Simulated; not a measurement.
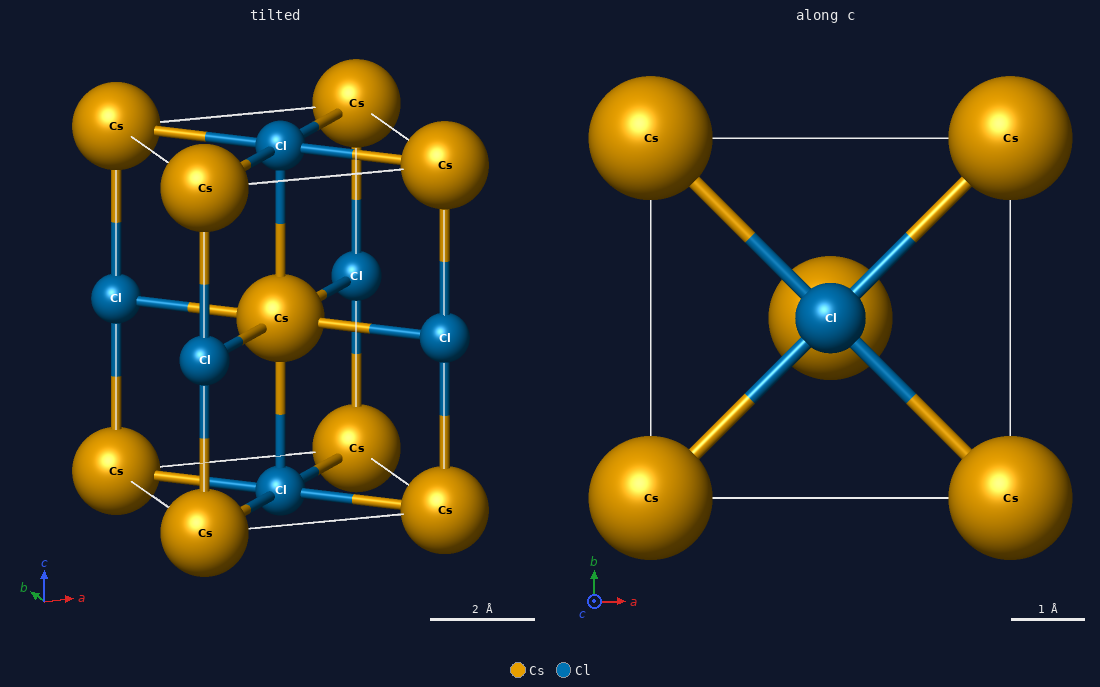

Figure: ball-and-stick view slightly off an axis and along the c axis. The box is the conventional unit cell; atoms on or close to its faces, edges and corners are drawn wherever they repeat.

CsCl, space group I4/mmm (No. 139), a = 4.953 Å, b = 4.953 Å, c = 6.907 Å, α = 90.00°, β = 90.00°, γ = 90.00°. Starting structure: a structure type filled with these elements by a generator (whether the compound takes this form wasn't checked). The cell was then strained or its atoms displaced on purpose. It went into a calculation with the program.

This one geometry was computed with an electronic-structure code (DFT, plane waves, PAW) at three levels of theory: HSE06, r2SCAN and PBE. It was relaxed with r2SCAN and then strained.

How does the band gap change with the level of theory?

Answer. PBE: a gap of 4.94 eV, indirect; r2SCAN: a gap of 5.49 eV, indirect; HSE06: a gap of 6.17 eV, indirect.

Collect the results in a table.

Answer.
| level | cutoff (eV) | k-mesh of the run's cell | gap (eV) | pressure (GPa) |
| --- | --- | --- | --- | --- |
| HSE06 | 420 | 4×4×4 | 6.17 | 0.4 |
| r2SCAN | 500 | 6×6×6 | 5.49 | 0.2 |
| PBE | 420 | 6×6×6 | 4.94 | 0.6 |

Gaps are taken on the k-mesh or band path of each run.

Wall-clock times with 2 atoms in the input: PBE single point, 2.9 s; r2SCAN single point, 5.7 s; HSE06 single point, 49 s. They ran on 4 threads (processor not recorded). Launch command: `dft run input.yaml --threads 4 --pin off --max-ram 3686MiB --backend cpu --events-out ev --progress --plain --runs-dir out`. This isn't a like-for-like benchmark. The program was a development build.
